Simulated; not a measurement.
# Mending a single-point calculation on Ta

System: Ta (P6/mmm, 3 atoms in the cell, total charge +0.5).
Method of run 1: DFT, PBE, all-electron LAPW, no spin polarisation.

Some settings of this run were made unusual or wrong on purpose. Text and figures count atoms from 1; the logs count them from 0 in places.

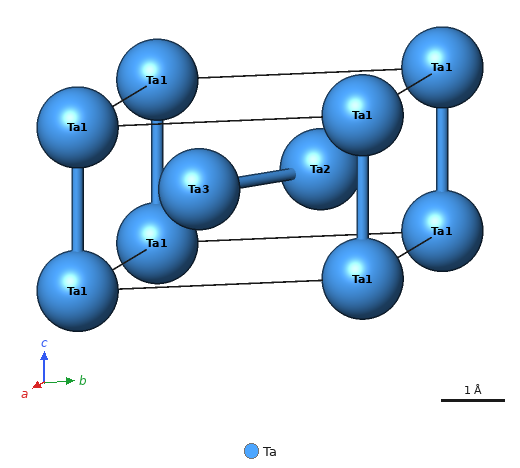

**Figure 1.** The input geometry (ball-and-stick view of the cell of the calculation, seen slightly off an axis; atoms are numbered from 1 in the order of the input).

**Input, run 1**
```yaml
crystal:
  lattice:
    - [4.7240293275, 0.0, 0.0]
    - [-2.3620146637, 4.0911294058, 0.0]
    - [0.0, 0.0, 2.6623616401]
  atoms:
    - { symbol: Ta, position: [0.0, 0.0, 0.0] }
    - { symbol: Ta, position: [0.3333333333, 0.6666666667, 0.5] }
    - { symbol: Ta, position: [0.6666666667, 0.3333333333, 0.5] }
kpoints:
  mp_grid: { grid: [9, 9, 12] }
scf:
  occupations: { method: fermi_dirac, width: 0.05 }
  max_iter: 80
hamiltonian:
  xc: pbe
  pseudopotentials: { kind: all_electron, lapw: { basis_error: 0.001 } }
output:
  forces: true
  stress: true
  eigenvalues: true
  populations: true
total_charge: 0.5
```

Launched with:
```bash
dft run input.yaml --threads 1 --pin off --max-ram 3072MiB --backend cpu --events-out ev --progress --plain --runs-dir out
```

Hardware: 1 thread of Arm Neoverse V2, 24 GiB of memory available, shared host.

**Output, shortened to warnings, some set-up lines, iterations and results (run 1)**
```
Basis set: ecut = 316.5819229029921 eV, 655 PW (Γ), exchange–correlation at level 2
Symmetry: 24 space group operations
k-points: 84 of 972
Initial density: superposition of atomic densities (chi_scale 0.1, normalization cell)
[...]
SCF iter   1: F=—  HF=-1273720.338676 eV  |F-HF|=—  |Δ(HF+E_count)|=         —  Δρ=2.40e-2  dr2=2.19e-1  ethr=1.70e-4  ⟨swp⟩=3.0  Hψ=39804  notcnv=0
SCF iter   2: F=—  HF=-1273719.822029 eV  |F-HF|=—  |Δ(HF+E_count)|=   5.17e-1  Δρ=1.83e-2  dr2=1.44e-1  ethr=1.70e-4  ⟨swp⟩=2.1  Hψ=20457  notcnv=0  defer=1
SCF iter   3: F=—  HF=-1273719.646583 eV  |F-HF|=—  |Δ(HF+E_count)|=   1.75e-1  Δρ=1.38e-2  dr2=8.35e-2  ethr=1.12e-4  ⟨swp⟩=2.0  Hψ=19393  notcnv=0
SCF iter   4: F=—  HF=-1273719.633821 eV  |F-HF|=—  |Δ(HF+E_count)|=         —  Δρ=4.56e-3  dr2=1.16e-2  ethr=6.50e-5  ⟨swp⟩=2.0  Hψ=19217  notcnv=0
SCF iter   5: F=—  HF=-1273719.637571 eV  |F-HF|=—  |Δ(HF+E_count)|=   3.75e-3  Δρ=2.10e-3  dr2=6.18e-3  ethr=9.01e-6  ⟨swp⟩=2.0  Hψ=19393  notcnv=0
SCF iter   6: F=—  HF=-1273719.634183 eV  |F-HF|=—  |Δ(HF+E_count)|=   3.39e-3  Δρ=8.42e-4  dr2=3.19e-4  ethr=2.49e-7  ⟨swp⟩=2.0  Hψ=32730  notcnv=0
SCF iter   7: F=—  HF=-1273719.634204 eV  |F-HF|=—  |Δ(HF+E_count)|=   2.03e-5  Δρ=3.67e-4  dr2=8.04e-5  ethr=2.49e-7  ⟨swp⟩=2.0  Hψ=19391  notcnv=0
SCF iter   8: F=—  HF=-1273719.634190 eV  |F-HF|=—  |Δ(HF+E_count)|=   1.34e-5  Δρ=1.21e-4  dr2=1.20e-5  ethr=6.26e-8  ⟨swp⟩=2.0  Hψ=19391  notcnv=0
SCF iter   9: F=—  HF=-1273719.634183 eV  |F-HF|=—  |Δ(HF+E_count)|=   7.00e-6  Δρ=3.86e-5  dr2=1.00e-6  ethr=9.34e-9  ⟨swp⟩=2.0  Hψ=19391  notcnv=0
SCF iter  10: F=—  HF=-1273719.634183 eV  |F-HF|=—  |Δ(HF+E_count)|=   5.87e-8  Δρ=1.75e-5  dr2=1.56e-7  ethr=7.78e-10  ⟨swp⟩=2.0  Hψ=19391  notcnv=0
SCF iter  11: F=-1273719.634183 eV  HF=-1273719.634183 eV  |F-HF|=3.33e-8  |Δ(HF+E_count)|=   2.31e-8  Δρ=4.66e-6  dr2=1.02e-8  ethr=1.21e-10  ⟨swp⟩=2.0  Hψ=19393  notcnv=0
SCF 1 converged in 11 iterations: F = -1273719.634183 eV  dr2 = 1.02e-8
SCF converged after 11 iterations
Free energy (F): -1273719.634183 eV
Harris-Foulkes:  -1273719.634183 eV  (|F-HF|=3.33e-8)
Internal energy: -1273719.606491 eV  (E = F + TS)
E sigma→0 (E₀):  -1273719.620337 eV
Entropy (-TS):   -0.027692 eV (-9.231 meV/atom)
Fermi energy:    26.394870 eV
--- Per-component energies (eV) ---
  E_band       = -12034.418642
  E_kinetic    = 1421791.136783
  E_xc         = -25866.631765
  E_electrostatic = -2669644.111509  (all electrons and nuclei)
  E_smearing   = -0.027692  (= −TS)
  E_closure    = 0.000000  (closes the sum)
  E_deformation_potential = 17.573398  (in the stress; not in F)
  E_atoms      = -1273678.108669  (free atoms, spherical and without spin; not in F)
  Σ components = -1273719.634183   (vs F -1273719.634183, Δ=0.00e0)
  Basis errors (estimates in eV, not in F): energy 3.2e-4 per atom: plane waves 2.8e-4 (1.5e-4 summed), levels above the bands 1.2e-103, relativity 7.2e-8, radial functions 4.0e-5, core shells 1.3e-7; eigenvalues (radial functions only) 1.1e-6; not estimated: angular momenta, meshes, grids; target …
--- Forces (eV/Å), atoms counted from 1 ---
  atom   1  Ta     0.00000000    -0.00000000     0.00000000
  atom   2  Ta    -0.00000000    -0.00000000     0.00000000
  atom   3  Ta     0.00000000     0.00000000     0.00000000
  max |Σ_I F_I| component: 1.85e-17 eV/Å
--- Stress (GPa, compression-positive) ---
       25.870509      -0.000000       0.000000
       -0.000000      25.870509      -0.000000
        0.000000      -0.000000      31.723199
  P = ⅓ Tr σ = 27.8214 GPa (278.214 kbar)
--- Löwdin populations: 3 sites ---
  site symbol       q [e]
     0     Ta     72.6833
     1     Ta     72.8175
     2     Ta     72.8175
  spilling = 0.000832 (of n_electrons = 218.500000)
```

Question: Diagnose this run and give a change of the input that cures it.

Answer: This input holds a deliberate fault: a charge that the system can't hold (`total_charge`). So large a charge makes the cell unphysical, and its energy depends on the uniform background. The run converged all the same; its numbers are those of the faulty input and shouldn't be used.

A run of the same system that converges differs from this input as follows (lines with − go, lines with + come):
```diff
-  max_iter: 80
-total_charge: 0.5
```

**Output, shortened to warnings, some set-up lines, iterations and results (run 2)**
```
Basis set: ecut = 316.5819229029921 eV, 655 PW (Γ), exchange–correlation at level 2
Symmetry: 24 space group operations
k-points: 84 of 972
Initial density: superposition of atomic densities (chi_scale 0.1, normalization cell)
[...]
SCF iter   1: F=—  HF=-1273706.812386 eV  |F-HF|=—  |Δ(HF+E_count)|=         —  Δρ=3.26e-2  dr2=3.99e-1  ethr=3.09e-4  ⟨swp⟩=2.8  Hψ=39252  notcnv=0
SCF iter   2: F=—  HF=-1273706.476404 eV  |F-HF|=—  |Δ(HF+E_count)|=   3.36e-1  Δρ=1.88e-2  dr2=1.47e-1  ethr=3.09e-4  ⟨swp⟩=2.0  Hψ=20500  notcnv=0
SCF iter   3: F=—  HF=-1273706.434050 eV  |F-HF|=—  |Δ(HF+E_count)|=   4.24e-2  Δρ=1.28e-2  dr2=7.54e-2  ethr=1.14e-4  ⟨swp⟩=2.0  Hψ=19399  notcnv=0
SCF iter   4: F=—  HF=-1273706.414755 eV  |F-HF|=—  |Δ(HF+E_count)|=         —  Δρ=6.18e-3  dr2=2.02e-2  ethr=5.84e-5  ⟨swp⟩=2.0  Hψ=19317  notcnv=0
SCF iter   5: F=—  HF=-1273706.416480 eV  |F-HF|=—  |Δ(HF+E_count)|=   1.73e-3  Δρ=1.54e-3  dr2=1.53e-3  ethr=1.19e-6  ⟨swp⟩=2.0  Hψ=32675  notcnv=0
SCF iter   6: F=—  HF=-1273706.416812 eV  |F-HF|=—  |Δ(HF+E_count)|=   3.32e-4  Δρ=1.12e-3  dr2=1.52e-3  ethr=1.19e-6  ⟨swp⟩=2.0  Hψ=19400  notcnv=0
SCF iter   7: F=—  HF=-1273706.416411 eV  |F-HF|=—  |Δ(HF+E_count)|=   4.01e-4  Δρ=5.44e-4  dr2=2.77e-4  ethr=1.18e-6  ⟨swp⟩=2.0  Hψ=19025  notcnv=0
SCF iter   8: F=—  HF=-1273706.416384 eV  |F-HF|=—  |Δ(HF+E_count)|=   2.70e-5  Δρ=1.48e-4  dr2=2.23e-5  ethr=2.15e-7  ⟨swp⟩=2.0  Hψ=19400  notcnv=0
SCF iter   9: F=—  HF=-1273706.416371 eV  |F-HF|=—  |Δ(HF+E_count)|=   1.32e-5  Δρ=4.28e-5  dr2=1.17e-6  ethr=1.73e-8  ⟨swp⟩=2.0  Hψ=19400  notcnv=0
SCF iter  10: F=—  HF=-1273706.416371 eV  |F-HF|=—  |Δ(HF+E_count)|=   2.46e-7  Δρ=2.20e-5  dr2=2.66e-7  ethr=9.05e-10  ⟨swp⟩=2.0  Hψ=19400  notcnv=0
SCF iter  11: F=-1273706.416371 eV  HF=-1273706.416371 eV  |F-HF|=4.42e-9  |Δ(HF+E_count)|=   4.35e-8  Δρ=4.35e-6  dr2=9.69e-9  ethr=2.06e-10  ⟨swp⟩=2.0  Hψ=19404  notcnv=0
SCF 1 converged in 11 iterations: F = -1273706.416371 eV  dr2 = 9.69e-9
SCF converged after 11 iterations
Free energy (F): -1273706.416371 eV
Harris-Foulkes:  -1273706.416371 eV  (|F-HF|=4.42e-9)
Internal energy: -1273706.387120 eV  (E = F + TS)
E sigma→0 (E₀):  -1273706.401745 eV
Entropy (-TS):   -0.029251 eV (-9.750 meV/atom)
Fermi energy:    26.473738 eV
--- Per-component energies (eV) ---
  E_band       = -12015.157100
  E_kinetic    = 1421820.740439
  E_xc         = -25874.020147
  E_electrostatic = -2669653.107412  (all electrons and nuclei)
  E_smearing   = -0.029251  (= −TS)
  E_closure    = 0.000000  (closes the sum)
  E_atoms      = -1273678.108669  (free atoms, spherical and without spin; not in F)
  Σ components = -1273706.416371   (vs F -1273706.416371, Δ=0.00e0)
  Basis errors (estimates in eV, not in F): energy 3.1e-4 per atom: plane waves 2.8e-4 (1.5e-4 summed), levels above the bands 1.4e-102, relativity 7.1e-8, radial functions 3.4e-5, core shells 1.3e-7; eigenvalues (radial functions only) 1.1e-6; not estimated: angular momenta, meshes, grids; target …
--- Forces (eV/Å), atoms counted from 1 ---
  atom   1  Ta    -0.00000000     0.00000000     0.00000000
  atom   2  Ta    -0.00000000    -0.00000000     0.00000000
  atom   3  Ta     0.00000000     0.00000000     0.00000000
  max |Σ_I F_I| component: 3.70e-17 eV/Å
--- Stress (GPa, compression-positive) ---
       17.693030      -0.000000       0.000000
        0.000000      17.693030      -0.000000
        0.000000      -0.000000      17.617684
  P = ⅓ Tr σ = 17.6679 GPa (176.679 kbar)
--- Löwdin populations: 3 sites ---
  site symbol       q [e]
     0     Ta     72.8366
     1     Ta     72.9778
     2     Ta     72.9778
  spilling = 0.000949 (of n_electrons = 219.000000)
```

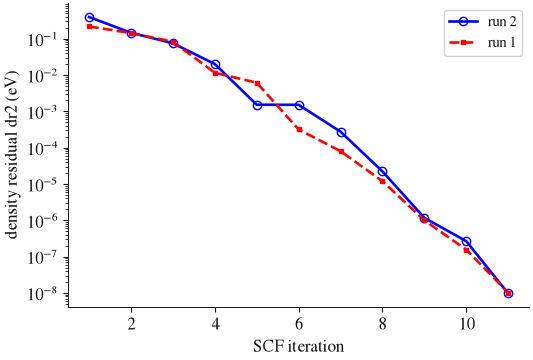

**Figure 2.** Convergence of the two runs: density residual dr2 against the SCF iteration. Run 2 takes 11 iterations in all, and run 1 takes 11.

**The two runs side by side**

| quantity | run 1 | run 2 |
| --- | --- | --- |
| outcome | converged | converged |
| free energy per atom (eV) | −424573.2114 | −424568.8055 |
| energy per atom, smearing taken to zero (eV) | −424573.2068 | −424568.8006 |
| pressure (GPa) | 27.82 | 17.67 |
| largest force (eV/Å) | 0.000 | 0.000 |
| SCF iterations | 11 | 11 |
| irreducible k-points | 84 | 84 |
| plane waves at Γ | 655 | 655 |
| wall time (shared host) | 1.9 min | 1.8 min |

The total energies belong to different systems, so their difference says nothing on which is more stable or more accurate. The pressure goes from 27.82 to 17.67 GPa. A charged cell is computed with a uniform neutralising background, so its energy and pressure depend on the cell and aren't those of a real crystal. The number of SCF iterations is the same.

Notes on run 2: Spin–orbit coupling is left out, which matters for Ta. The cell is under a pressure of 17.7 GPa at this level, so it is not at its volume of zero pressure.
